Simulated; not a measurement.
```cif
data_structure
_symmetry_space_group_name_H-M 'P 1'
_symmetry_Int_Tables_number 1
_cell_length_a 7.6653
_cell_length_b 7.6653
_cell_length_c 7.6653
_cell_angle_alpha 90.000
_cell_angle_beta 90.000
_cell_angle_gamma 90.000
_cell_volume 450.39
loop_
_atom_site_label
_atom_site_type_symbol
_atom_site_fract_x
_atom_site_fract_y
_atom_site_fract_z
_atom_site_occupancy
Eu1 Eu 0.25000 0.25000 0.25000 1
Eu2 Eu 0.75000 0.75000 0.25000 1
Eu3 Eu 0.75000 0.25000 0.75000 1
Eu4 Eu 0.25000 0.75000 0.75000 1
Eu5 Eu 0.00000 0.00000 0.00000 1
Eu6 Eu 0.50000 0.50000 0.00000 1
Eu7 Eu 0.50000 0.00000 0.50000 1
Eu8 Eu 0.00000 0.50000 0.50000 1
Pt1 Pt 0.62500 0.12500 0.12500 1
Pt2 Pt 0.12500 0.62500 0.12500 1
Pt3 Pt 0.12500 0.12500 0.62500 1
Pt4 Pt 0.62500 0.62500 0.62500 1
Pt5 Pt 0.62500 0.37500 0.37500 1
Pt6 Pt 0.12500 0.87500 0.37500 1
Pt7 Pt 0.12500 0.37500 0.87500 1
Pt8 Pt 0.62500 0.87500 0.87500 1
Pt9 Pt 0.87500 0.12500 0.37500 1
Pt10 Pt 0.37500 0.62500 0.37500 1
Pt11 Pt 0.37500 0.12500 0.87500 1
Pt12 Pt 0.87500 0.62500 0.87500 1
Pt13 Pt 0.87500 0.37500 0.12500 1
Pt14 Pt 0.37500 0.87500 0.12500 1
Pt15 Pt 0.37500 0.37500 0.62500 1
Pt16 Pt 0.87500 0.87500 0.62500 1
```

Space group Fd-3m; a generated structure, not necessarily the stable one; built by placing these elements on a known structure type; no Hubbard U on the f states and no spin–orbit coupling; spin-polarised.

These are results of an electronic-structure code, DFT PBEsol, scalar-relativistic, plane waves, PAW, not measurements.

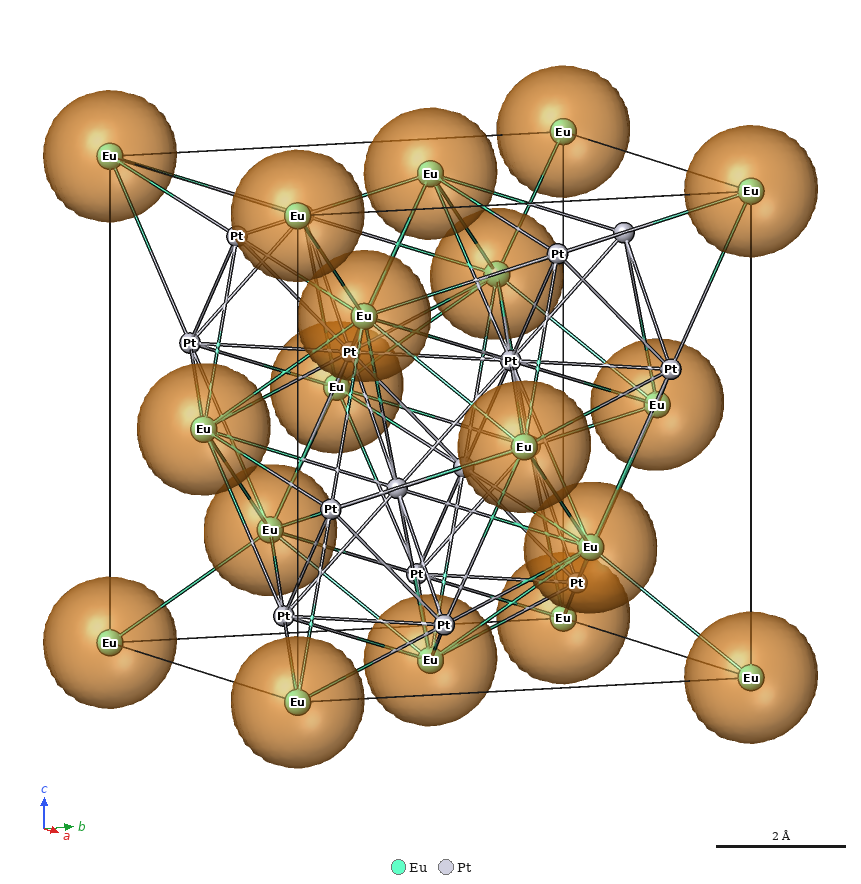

EuPt₂. Isosurfaces of the magnetisation density (up minus down) at +0.1 (orange) and −0.1 e/Å³ (purple), seen slightly off an axis. Sticks mark near contacts.

Q: Describe the spin distribution.

A: The spin density sits on Eu: +6.7 μB (×8) in one cell of 24 atoms: parallel moments (a ferromagnetic arrangement) in this solution. The cell of the calculation (6 atoms) carries 13.7 μB of net spin moment. Only one sign reaches the isovalue.

Run time: the PBEsol cell relaxation behind this (6 atoms in its input) took 13 s on 8 threads of Intel Xeon 6975P-C (Granite Rapids), with a peak memory of 0.95 GiB. Launch command: `dft run input.yaml --threads 8 --pin off --max-ram 14336MiB --backend cpu --events-out ev --progress --plain --runs-dir out`. The host was shared with other jobs. The program was a development build.
